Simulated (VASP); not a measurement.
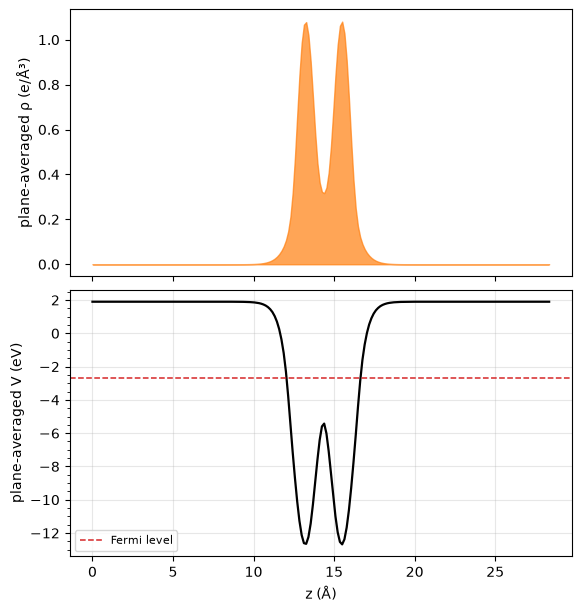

Figure. Ta. Plane average of the electrostatic potential (local pseudopotential plus Hartree) felt by an electron and of the valence pseudo-density across the slab.

The calculation used Kohn-Sham DFT of a periodic cell, PBE, VASP PAW PBE potentials, recommended (VASP 6.6.1).

The density is the valence pseudo-density of a PAW calculation; it isn't the true density close to the nuclei.

```cif
data_structure
_symmetry_space_group_name_H-M 'P 1'
_symmetry_Int_Tables_number 1
_cell_length_a 2.7190
_cell_length_b 2.7190
_cell_length_c 28.4866
_cell_angle_alpha 90.000
_cell_angle_beta 90.000
_cell_angle_gamma 90.000
_cell_volume 210.60
loop_
_atom_site_label
_atom_site_type_symbol
_atom_site_fract_x
_atom_site_fract_y
_atom_site_fract_z
_atom_site_occupancy
Ta1 Ta 0.00000 0.50000 0.30264 1
Ta2 Ta 0.50000 0.00000 0.22392 1
```

> How far above the Fermi level of the calculation is the vacuum level?

4.6 eV.

> How thick is the slab, and how wide the vacuum?

The outermost nuclei are 2.2 Å apart, in 2 atomic planes; the rest of the cell's height, 26.2 Å, is vacuum.

Time and hardware: the PBE single point behind this (2 atoms in its input) took 3.7 min of wall time on one MPI rank of AMD EPYC 9R45 (Zen 5). The command was `mpirun -np 1 vasp_std > vasp.out`. The host was shared with other jobs.
